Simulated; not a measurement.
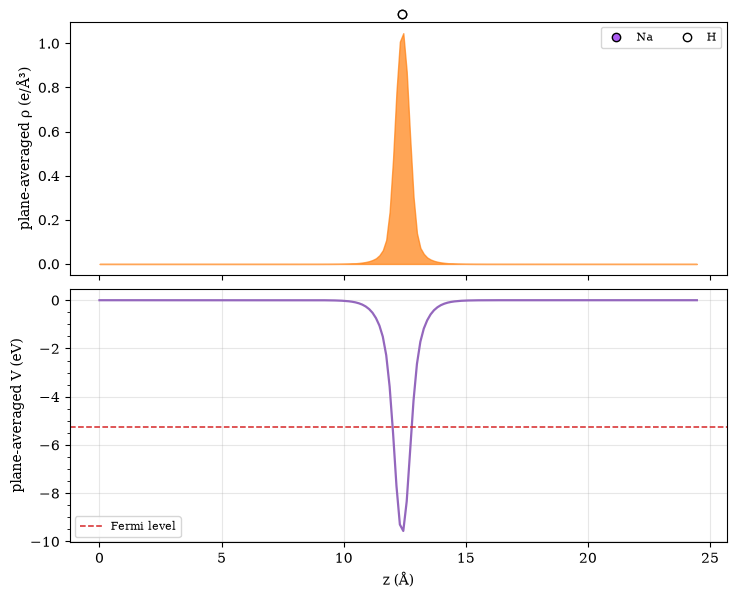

The picture shows: NaH (slab). Plane average of the electrostatic potential (local pseudopotential plus Hartree) felt by an electron and of the valence charge density (pseudo) across the slab. Circles mark the heights of the atoms.

Started from the honeycomb monolayer prototype, which need not be the ambient phase.

These are results of DFT, HSE06, plane waves, PAW, not measurements.

In a PAW calculation such maps are meaningful between the atoms, not at the nuclei.

### How far above the Fermi level of the calculation is the vacuum level?

5.3 eV. The slab has a gap, so where the Fermi level lies in it, or at its edge, is a convention, and this isn't a work function in the metallic sense.

### What are the slab's thickness and the vacuum gap?

The outermost nuclei are 0.0 Å apart, in 1 atomic plane; the rest of the cell's height, 24.6 Å, is vacuum.

Timing: the HSE06 single point behind this (2 atoms in its input) needed 45 s of wall time on 4 threads of Arm Neoverse N1, with a peak memory of 0.98 GiB. The host was shared with other jobs. The program was a development build.
